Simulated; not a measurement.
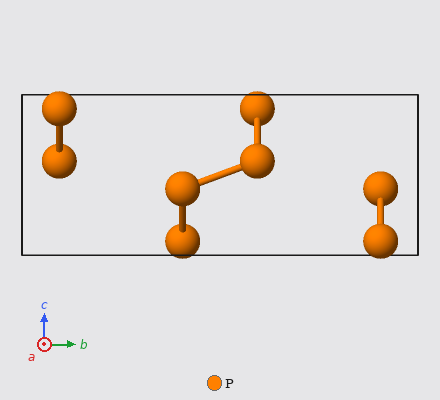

The structure, seen along [100]; the drawing may span several cells.

Structure (in its standard cell), the end point of a relaxation with DFT PBE, scalar-relativistic, plane waves, PAW; the starting structure was generated, so it need not be a known form of this composition:

```cif
data_structure
_symmetry_space_group_name_H-M 'Cmce'
_symmetry_Int_Tables_number 64
_cell_length_a 3.3095
_cell_length_b 11.2715
_cell_length_c 4.5592
_cell_angle_alpha 90.000
_cell_angle_beta 90.000
_cell_angle_gamma 90.000
_cell_volume 170.07
loop_
_atom_site_label
_atom_site_type_symbol
_atom_site_symmetry_multiplicity
_atom_site_Wyckoff_symbol
_atom_site_fract_x
_atom_site_fract_y
_atom_site_fract_z
_atom_site_occupancy
P1 P 8 f 0.00000 0.90580 0.08638 1
```

What does the kinematic electron diffraction pattern along [100] look like at 100 kV (B = 0.5 Å²)?

The spots form a rectangular net whose two shortest vectors correspond to d = 5.64 Å and 4.56 Å, 90.0° apart. They are 0 2 0 and 0 0 1 (itself extinct). The pattern has symmetry 2mm. The lattice centring (C) removes all reflections that break h + k = 2n; a screw axis and a glide plane both extinguish reflections such as 0 0 1, 0 0 3; reflections such as 0 8 0 are allowed by the space group alone, but for these atoms absent or too weak to see.

Strongest reflections with d > 1.30 Å, one of each family (|F|² from tabulated Gaussian fits of the electron scattering factors, times a small damping for the curvature of the Ewald sphere):

```csv
hkl,d (Å),I (strongest = 100)
0 4 0,2.818,100
0 6 0,1.879,65
0 2 1,3.545,64
0 2 0,5.636,63
0 2 3,1.467,31
0 0 2,2.280,27
```

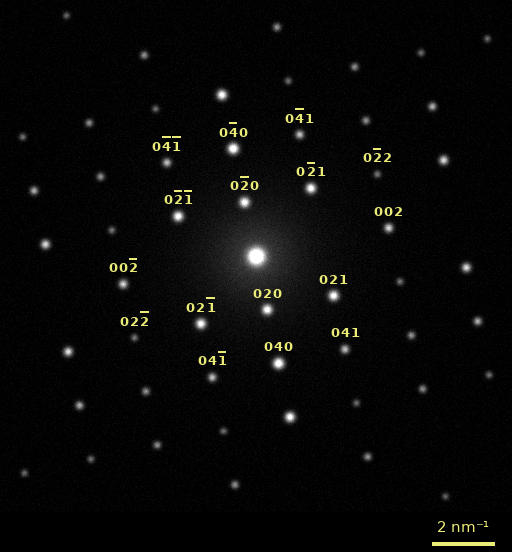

Calculated pattern, seen from the source side with [100] pointing towards the source.

The PBE cell relaxation behind this (4 atoms in its input) needed 2.5 min of wall time on one thread (processor not recorded). The program was a development build.
